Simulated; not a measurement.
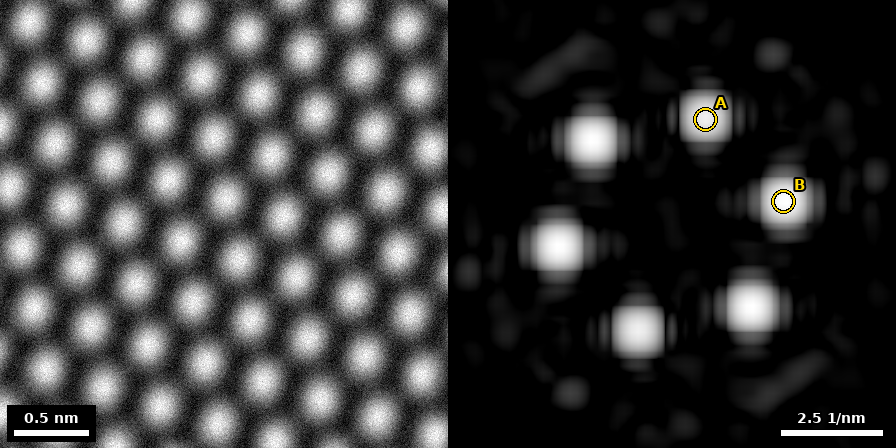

Phase-contrast TEM-like image of a crystal. Simulated in the weak-phase-object approximation with neutral-atom potentials: 300 kV, Cs = 1.20 mm, defocus −583 Å (negative is underfocus), defocus spread 40 Å, aperture 0.49 1/Å. Shot noise was added.

The right panel is the modulus of the image's Fourier transform on a logarithmic scale.

Which lattice spacings do the marked spots stand for, and what angle do A and B enclose?

Answer. A: 3.6 Å, B: 3.5 Å; A and B enclose about 61°.

The crystal is InP (P6_3mc, No. 186) along [101]; the spots are (0 -1 0) and (-1 0 1). Model: the geometry relaxed with the program, DFT PBE, scalar-relativistic, plane waves, PAW; the starting structure was generated, so it need not be a known form of this composition.

Time and hardware: the PBE cell relaxation behind this (8 atoms in its input) took 2.5 min of wall time on one thread of Arm Neoverse V1, with a peak memory of 0.56 GiB. The host was shared, and the program was a development build.
